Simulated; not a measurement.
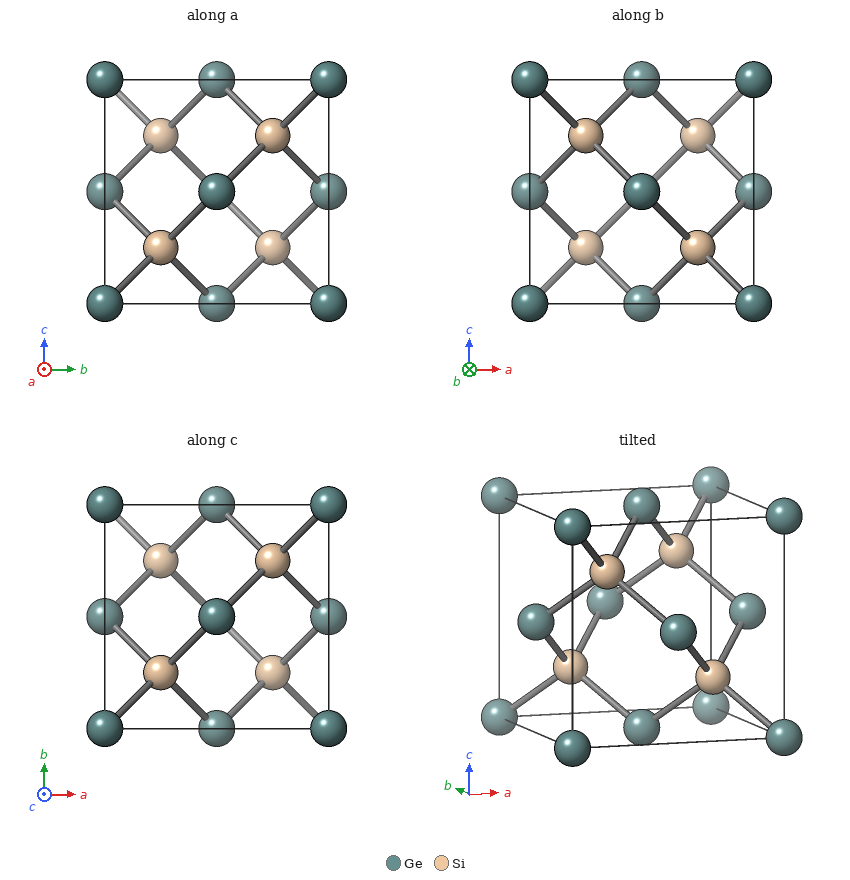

The crystal in a ball-and-stick representation, seen along the a axis, along the b axis, along the c axis and slightly off an axis. The conventional unit cell is drawn as a box.

Lattice parameters: a = 5.4704 Å, b = 5.4704 Å, c = 5.4704 Å, α = 90.000°, β = 90.000°, γ = 90.000°.

> Set out the cell and atoms as a CIF with its space group and independent sites.

```cif
data_structure
_symmetry_space_group_name_H-M 'F -4 3 m'
_symmetry_Int_Tables_number 216
_cell_length_a 5.4704
_cell_length_b 5.4704
_cell_length_c 5.4704
_cell_angle_alpha 90.000
_cell_angle_beta 90.000
_cell_angle_gamma 90.000
_cell_volume 163.70
loop_
_atom_site_label
_atom_site_type_symbol
_atom_site_symmetry_multiplicity
_atom_site_Wyckoff_symbol
_atom_site_fract_x
_atom_site_fract_y
_atom_site_fract_z
_atom_site_occupancy
Ge1 Ge 4 a 0.0000 0.0000 0.0000 1
Si1 Si 4 d 0.2500 0.2500 0.7500 1
```

Source of the structure: a structure type filled with these elements by a generator (whether the compound takes this form wasn't checked). The cell was then strained or its atoms displaced on purpose. It went into a calculation with the program.

At this level of theory the cell isn't at rest (compressed, at 6 GPa), so its distances can differ from those at equilibrium, the more so the softer the solid.

Time and hardware: the PBE single point behind this (2 atoms in its input) took 0.7 s of wall time on 4 threads (processor not recorded). The command was `dft run input.yaml --threads 4 --pin off --max-ram 3686MiB --backend cpu --events-out ev --progress --plain --runs-dir out`. The program was a development build.
